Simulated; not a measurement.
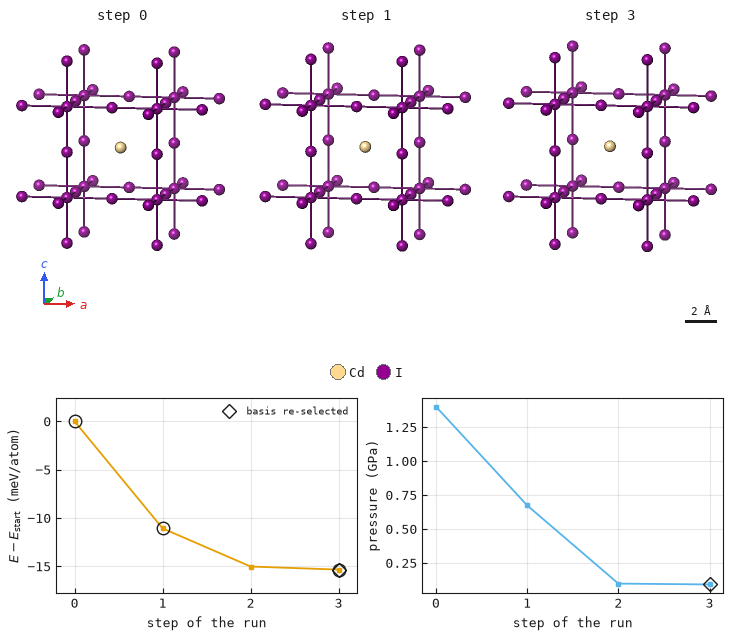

Frames of a relaxation of a crystal of CdI4 (a generated structure, set up in Pm-3m) (coarse preliminary run), marked on the history of the run. Style: ball-and-stick. Shown: the cell of the calculation, slightly off an axis.

Computed with DFT PBE, scalar-relativistic, plane waves, PAW.

Input
```yaml
crystal:
  lattice:
    - [6.07829968, 0.0, 0.0]
    - [0.0, 6.07829968, 0.0]
    - [0.0, 0.0, 6.07829968]
  atoms:
    - { symbol: Cd, position: [0.5, 0.5, 0.5] }
    - { symbol: I, position: [0.5, 0.0, 0.0] }
    - { symbol: I, position: [0.0, 0.5, 0.0] }
    - { symbol: I, position: [0.0, 0.0, 0.5] }
    - { symbol: I, position: [0.0, 0.0, 0.0] }
basis:
  ecutwfc: 420
kpoints:
  mp_grid: { grid: [4, 4, 4] }
hamiltonian:
  xc: pbe
scf:
  occupations: { method: gaussian, width: 0.1 }
  lower_state_search: "off"
output:
  forces: true
  stress: true
  eigenvalues: true
relax:
  adjacent_minimum: "off"
  f_tol: 0.04
  max_steps: 70
  cell: { stress_tol: 0.4 }
```

Launched with:
```bash
dft run input.yaml --threads 1 --pin off --max-ram 2048MiB --backend cpu --events-out ev --progress --plain --runs-dir out
```

**What happens along the run?**

No atom moves by more than 0.005 Å relative to the cell. The drawn cell changes as follows: a = b = c 6.078 → 6.233 Å (+2.6 %); the volume changes by +7.9 %. Among the contacts that change: I2–I5 3.039 → 3.117 Å. The space group stays Pm-3m (No. 221). The energy falls by 15.3 meV per atom in 2 accepted moves (3 points after the start). All forces vanish by symmetry, so only the cell relaxes. Pressure: 1.40 GPa at the start and 0.09 GPa at the end. At 1 point the geometry stayed and the basis and grid were re-selected for the new cell (energy shift of 0.3 meV per atom at most each time). Energy changes below include the shifts from bases selected anew. From step 0 to 1: volume +3.9 %, energy −11.1 meV per atom. From step 1 to 3: volume +3.8 %, energy −4.3 meV per atom.

| step | E − E(0), meV/atom | pressure, GPa | volume, Å³/atom | note |
| --- | --- | --- | --- | --- |
| 0 | 0.00 | 1.40 | 44.913 |  |
| 1 | -11.06 | 0.67 | 46.676 |  |
| 2 | -15.01 | 0.10 | 48.440 |  |
| 3 | -15.33 | 0.09 | 48.440 | same geometry, new basis |

Timing: the PBE cell relaxation behind this (5 atoms in its input) needed 43 s of wall time on one thread of Arm Neoverse V1, with a peak memory of 0.49 GiB. The host was shared with other jobs. The program was a development build.
